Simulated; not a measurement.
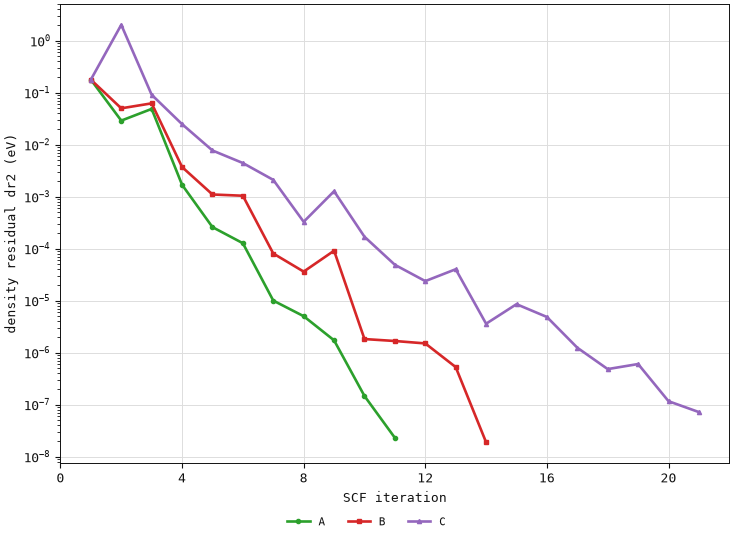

Several SCF runs on one cell, each with SCF settings of its own.
YCuS2 (amorphous cell, 16 atoms in the cell); DFT, PBE, PAW, plane waves, scalar-relativistic; cutoff 420 eV, 2×3×2 k-mesh, Fermi–Dirac smearing of 0.05 eV.
All start from atomic densities corrected by a trained network.
Iteration limit: 50.

A: Broyden, beta 0.7, preconditioner ldos
B: MSR1 mixing, preconditioner kerker
C: Broyden, beta 0.5, history 4, no preconditioner

**Which runs converged, and in how many iterations?**

Run A converged in 11 iterations. Run B converged in 14 iterations. Run C converged in 21 iterations.

**Which setting needs the fewest iterations here?**

Run A (Broyden, beta 0.7, preconditioner ldos), with 11 against 14 for the next.

The converged runs agree in energy within 1 meV per atom.

Timing: 3 timed runs behind this (inputs of 16 atoms) needed 14 to 23 s of wall time each, on 2 threads of Arm Neoverse V2. The hosts were shared, so the times are rough. The program was a development build.
